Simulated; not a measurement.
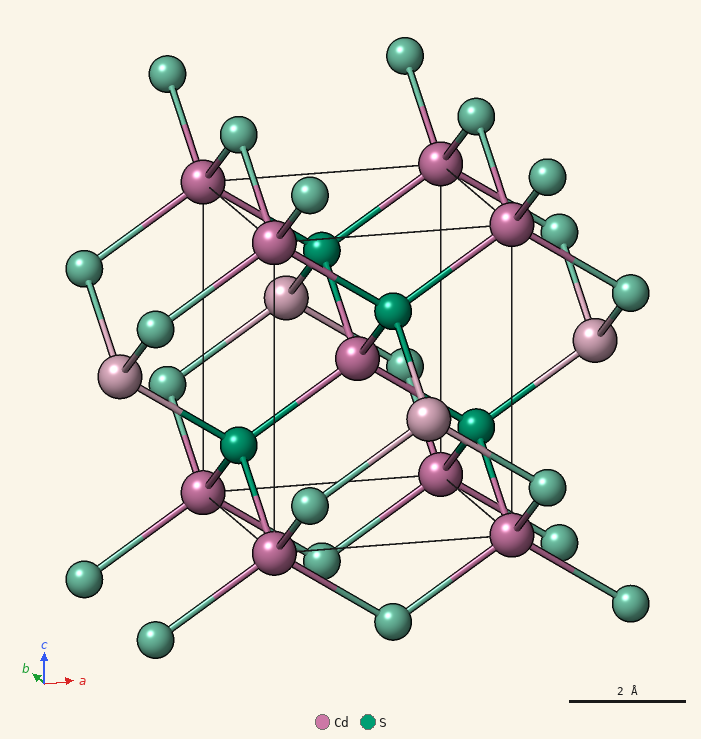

The crystal in a ball-and-stick representation, seen slightly off an axis. The frame is the conventional unit cell; atoms at its boundary are shown with their periodic copies. Atoms just outside the outline that bond to atoms inside are added, in fainter colours.

CdS, space group I-4m2 (No. 119), a = 4.296 Å, b = 4.296 Å, c = 5.565 Å, α = 90.00°, β = 90.00°, γ = 90.00°. The initial geometry was a structure type filled with these elements by a generator (whether the compound takes this form wasn't checked). The cell was then strained or its atoms displaced on purpose. An electronic-structure calculation with the program was run on it.

This one geometry was computed with an electronic-structure code (DFT, plane waves, PAW) at three levels of theory: r2SCAN, PBE and HSE06. It was relaxed with r2SCAN and then strained.

**How does the band gap change with the level of theory?**

PBE: a gap of 0.92 eV, direct; r2SCAN: a gap of 1.36 eV, direct; HSE06: a gap of 1.92 eV, direct.

**Collect the results in a table.**

| level | cutoff (eV) | k-mesh of the run's cell | gap (eV) | pressure (GPa) |
| --- | --- | --- | --- | --- |
| r2SCAN | 500 | 8×8×8 | 1.36 | -0.9 |
| PBE | 420 | 8×8×8 | 0.92 | 0.5 |
| HSE06 | 420 | 6×6×6 | 1.92 | -0.6 |

Gaps are taken on the k-mesh or band path of each run.

Wall times with 2 atoms in the input: PBE single point, 2.6 s; r2SCAN single point, 6.4 s; HSE06 single point, 59 s. They ran on 4 threads of Arm Neoverse N1. Launch command: `dft run input.yaml --threads 4 --pin off --max-ram 3686MiB --backend cpu --events-out ev --progress --plain --runs-dir out`. Each time covers all that its run computed. The hosts were shared with other jobs. The program was a development build.
